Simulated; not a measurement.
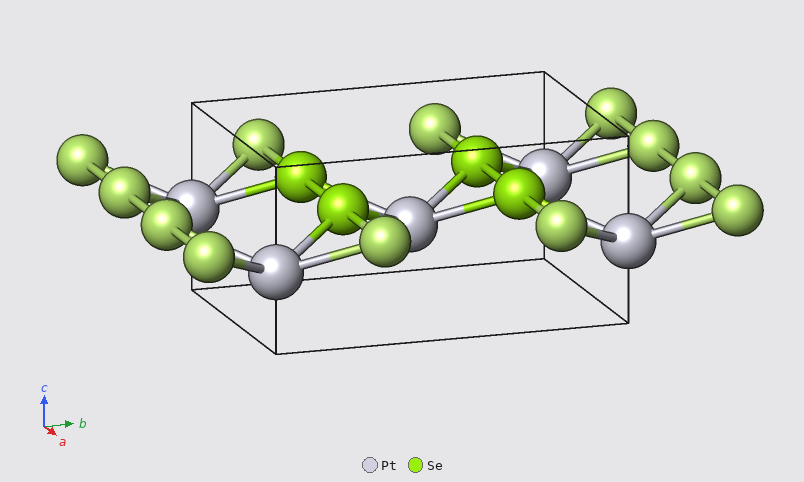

Structure drawing (ball-and-stick), viewed slightly off an axis. Atoms at the boundary of the conventional unit cell (the box) are drawn once for each face, edge or corner they touch. The first bonded neighbours in the surrounding cells are also shown, in fainter colours. Cell: a = 5.35 Å, b = 7.59 Å, c = 3.95 Å, α = 90.00°, β = 90.00°, γ = 90.00°.

The structure comes from a random cell made by a generator, so it need not be a real form of the compound. Earlier steps of the study, as a rule a relaxation of our own, may have changed the cell and positions, so they can lie some per cent off the listed ones. It went into a calculation with the program.

Describe the crystal.

Answer. Its composition is PtSe2. Space group: Cmm2 (No. 35). Lattice: base-centred orthorhombic. With Z = 2, the cell contains 2 Pt, 4 Se. Pt is coordinated by four Se at about 2.5 Å. The neighbours of Se are two Pt and two Se (about 2.5 Å to Pt, 2.7 Å to Se). The contacts within bonding distance build PtSe2 layers parallel to (001).

The calculation: unnamed code, DFT PBE, scalar-relativistic, plane waves, PAW, with a 420 eV plane-wave basis, k-points about 0.14 Å⁻¹ apart, Gaussian smearing of 0.1 eV, no spin polarisation.

Is it conducting or gapped at this level?

Answer. No gap: in this calculation bands cross the Fermi level.

What charge does Bader's analysis assign to each element?

Answer. Pt -0.02 e; Se +0.01 e.

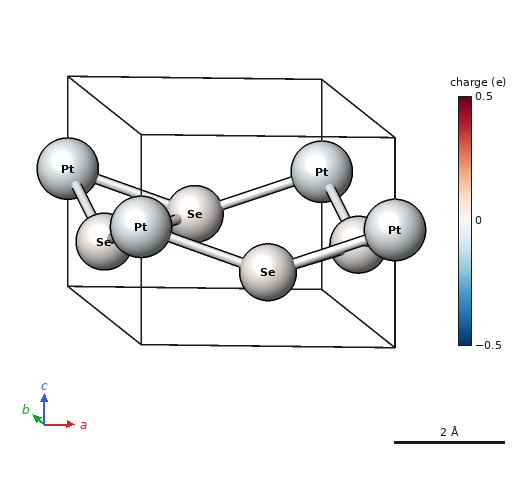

The atoms coloured by those charges. The run's cell of 3 atoms is drawn, so axes and origin can differ from the first picture.

Is this the optimised geometry for these settings?

Answer. Yes. All forces vanish to within 0.01 eV/Å. The pressure is 0.0 GPa, close to zero.

Time and hardware: the PBE single point behind this (3 atoms in its input) took 2.9 min of wall time on one thread of Arm Neoverse V1, with a peak memory of 0.8 GiB. Launch command: `dft run input.yaml --threads 1 --pin off --max-ram 2560MiB --backend cpu --events-out ev --progress --plain --runs-dir out`. The host was shared, and the program was a development build.
